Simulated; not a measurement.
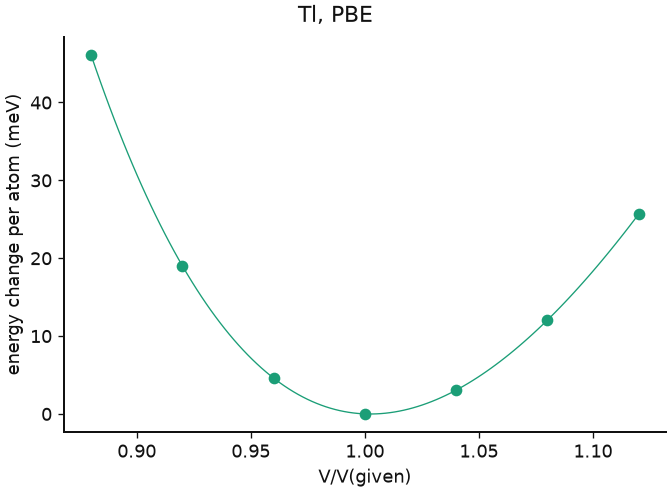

The picture above shows the energy change per atom against V/V(given) for Tl, space group Pm-3m (No. 221).

The given structure:
```xyz
1
Lattice="3.2485 0.0000 0.0000 0.0000 3.2485 0.0000 0.0000 0.0000 3.2485" Properties=species:S:1:pos:R:3 pbc="T T T"
Tl    0.0000    0.0000    0.0000
```

Calculation: plane-wave DFT, scalar-relativistic PAW made under PBE with cores redone for the functional, no dispersion; the given relaxed cell is scaled uniformly, energy at zero smearing counts from the unscaled cell, pressure at the given Fermi-Dirac smearing is positive in compression. Level: PBE, no spin polarisation.

wave cutoff 420 eV; smearing width 0.1 eV; k mesh 16×16×16.

V(given) is 34.28 Å³/atom.

From this curve and the settings, what does the calculation give for the pressure at the same points?

The pressure falls from 4.09 GPa at V/V(given) 0.88 to −1.76 GPa at 1.12, and changes sign near 1.01.

```
V/V(given)  pressure (GPa)
      0.88            4.09
      0.92            2.42
      0.96            1.12
      1.00            0.11
      1.04           -0.68
      1.08           -1.29
      1.12           -1.76
```

Cost: 7 timed runs behind this (PBE equation of state) needed 4.1 to 5.5 s of wall time each (median 5 s), on one thread (processor not recorded). The program was a development build.
